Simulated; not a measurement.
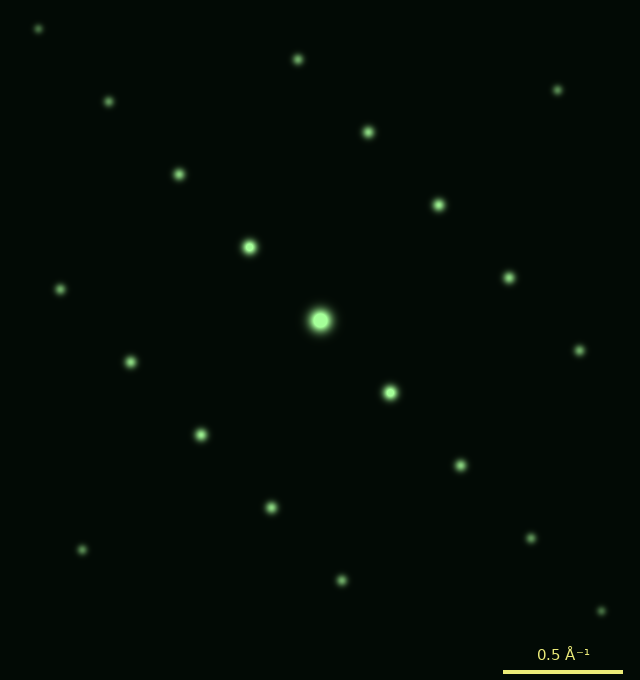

Simulated selected-area electron diffraction pattern (200 kV, kinematic approximation, thin crystal, B = 0.5 Å² for all atoms).

What net do the spots form, and what spacings does it show?

Answer. The spots form a rectangular net whose two shortest vectors correspond to d = 2.34 Å and 1.43 Å, 90.0° apart.

What is the point symmetry of the pattern, intensities included?

Answer. 2mm.

Which crystal and zone produced it?

Answer. This cannot be fixed from one zone alone; the pattern is [211] of W, space group Fm-3m (No. 225), a = 4.055 Å. The net vectors are -1 1 1 and 0 -2 2. Structure: the end point of a relaxation with the program, DFT, RPBE, plane waves (420 eV) with PAW, scalar-relativistic; the starting structure was generated, so it need not be a known form of this composition.

The RPBE relaxation behind this needed 3.5 s of wall time on 2 threads of Arm Neoverse V1. Command: `dft run input.yaml --threads 2 --pin off --max-ram 5120MiB --backend cpu --events-out ev --progress --plain --runs-dir out`. The host was shared, and the program was a development build.
